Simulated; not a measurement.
The calculation's input:

```
crystal:
  lattice:
    - [6.814, 3.9340647343, 3.032]
    - [-6.814, 3.9340647343, 3.032]
    - [0.0, -7.8681294685, 3.032]
  atoms:
    - { symbol: Li, position: [0.4307244444, 0.6098373614, 0.210446882] }
    - { symbol: Li, position: [0.210446882, 0.4307244444, 0.6098373614] }
    - { symbol: Li, position: [0.6098373614, 0.210446882, 0.4307244444] }
    - { symbol: Li, position: [0.8930768375, 0.7216879745, 0.1274307565] }
    - { symbol: Li, position: [0.1274307565, 0.8930768375, 0.7216879745] }
    - { symbol: Li, position: [0.7216879745, 0.1274307565, 0.8930768375] }
    - { symbol: Zn, position: [0.5374049848, 0.7700817956, 0.943051329] }
    - { symbol: Zn, position: [0.943051329, 0.5374049848, 0.7700817956] }
    - { symbol: Zn, position: [0.7700817956, 0.943051329, 0.5374049848] }
    - { symbol: Zn, position: [0.4561339005, 0.232035343, 0.0550244828] }
    - { symbol: Zn, position: [0.0550244828, 0.4561339005, 0.232035343] }
    - { symbol: Zn, position: [0.232035343, 0.0550244828, 0.4561339005] }
    - { symbol: P, position: [0.5689406644, 0.3854908667, 0.7919366424] }
    - { symbol: P, position: [0.7919366424, 0.5689406644, 0.3854908667] }
    - { symbol: P, position: [0.3854908667, 0.7919366424, 0.5689406644] }
    - { symbol: P, position: [0.2811874559, 0.8736304364, 0.0964867022] }
    - { symbol: P, position: [0.0964867022, 0.2811874559, 0.8736304364] }
    - { symbol: P, position: [0.8736304364, 0.0964867022, 0.2811874559] }
    - { symbol: O, position: [0.6452244234, 0.5926752675, 0.9274445888] }
    - { symbol: O, position: [0.9274445888, 0.6452244234, 0.5926752675] }
    - { symbol: O, position: [0.5926752675, 0.9274445888, 0.6452244234] }
    - { symbol: O, position: [0.2962940457, 0.3574836897, 0.0240556444] }
    - { symbol: O, position: [0.0240556444, 0.2962940457, 0.3574836897] }
    - { symbol: O, position: [0.3574836897, 0.0240556444, 0.2962940457] }
    - { symbol: O, position: [0.3966333656, 0.7618395068, 0.0897521655] }
    - { symbol: O, position: [0.0897521655, 0.3966333656, 0.7618395068] }
    - { symbol: O, position: [0.7618395068, 0.0897521655, 0.3966333656] }
    - { symbol: O, position: [0.5824307765, 0.268642946, 0.9015037297] }
    - { symbol: O, position: [0.9015037297, 0.5824307765, 0.268642946] }
    - { symbol: O, position: [0.268642946, 0.9015037297, 0.5824307765] }
    - { symbol: O, position: [0.9711288012, 0.9686821029, 0.2984498793] }
    - { symbol: O, position: [0.2984498793, 0.9711288012, 0.9686821029] }
    - { symbol: O, position: [0.9686821029, 0.2984498793, 0.9711288012] }
    - { symbol: O, position: [0.7402008641, 0.0246011959, 0.0734652811] }
    - { symbol: O, position: [0.0734652811, 0.7402008641, 0.0246011959] }
    - { symbol: O, position: [0.0246011959, 0.0734652811, 0.7402008641] }
    - { symbol: O, position: [0.3659064803, 0.3115977573, 0.6479341998] }
    - { symbol: O, position: [0.6479341998, 0.3659064803, 0.3115977573] }
    - { symbol: O, position: [0.3115977573, 0.6479341998, 0.3659064803] }
    - { symbol: O, position: [0.3648677565, 0.6854033001, 0.6880433717] }
    - { symbol: O, position: [0.6880433717, 0.3648677565, 0.6854033001] }
    - { symbol: O, position: [0.6854033001, 0.6880433717, 0.3648677565] }
kpoints:
  mp_grid: { grid: [4, 4, 4] }
scf:
  occupations: { method: fermi_dirac, width: 0.02 }
hamiltonian:
  xc: r2scan
  pseudopotentials: { kind: paw }
output:
  forces: true
  stress: true
  populations: true
  efg:
    quadrupole_moments_barn: { Li: -0.0401, Zn: 0.122, O: -0.02558 }
    contact_densities: true
  write_density: true
  write_potential: true
  elf: true
  volumetric_format: npy
```

Command:

```sh
dft run input.yaml --threads 4 --pin off --max-ram 8192MiB --backend cpu --events-out ev --progress --plain --runs-dir out
```

Space group R3; not relaxed (largest force 0.5 eV/Å).

Computed with DFT, r2SCAN, plane-wave PAW, default files, scalar-relativistic.

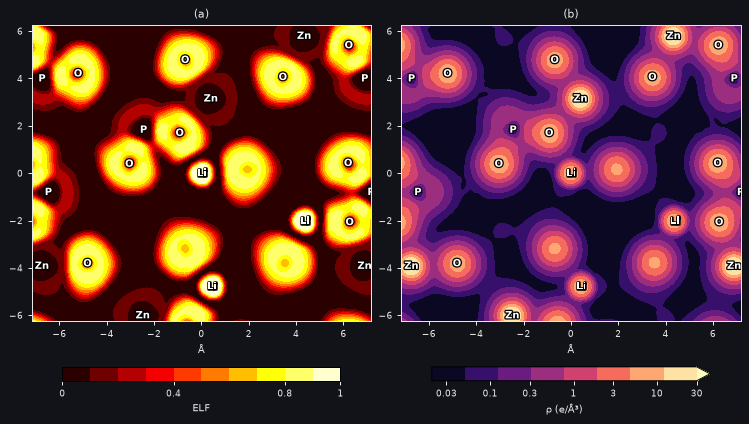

LiZnPO4. (a) ELF; (b) valence charge density (pseudo) on the (111) plane of the calculation cell.

The density is the valence pseudo-density of a PAW calculation; it isn't the true density close to the nuclei.

Describe what can be read from this map.

Atoms in the plane: Li, Zn, P and O. Atoms just off the plane (O, 0.3 Å away) can leave unmarked features too. P–O (1.55 Å): ρ at the midpoint is about 1.7 e/Å³; the ELF peaks at about 0.85 between the atoms (a polar covalent bond). Li–O (1.91 Å): ρ at the midpoint is about 0.4 e/Å³; the ELF peaks at about 0.85 in the valence shell of O, 0.8 Å from its nucleus, and falls to about 0 next to Li (a largely ionic contact). Zn–O (1.96 Å): the density is about 0.59 e/Å³ at the midpoint; the ELF peaks at about 0.85 in the valence shell of O, 0.6 Å from its nucleus, and is about 0.20 at the midpoint: no localised pair shows between them. Between the atoms the lowest density in this plane is 0.003 e/Å³. The features right at Li lie inside the PAW spheres, where the map follows smoothed inner orbitals and isn't to be read closely.

Does the calculation make it a metal, or give it a gap?

It is gapped, with a Kohn–Sham gap of 4.9 eV on the k-point mesh, an upper bound to the gap of this method.

Cost: the run behind this (42 atoms in its input) took 92 s of wall time on 4 threads of AMD EPYC 7B13 (Zen 3), with a peak memory of 3.6 GiB. The host was shared, and the program was a development build.
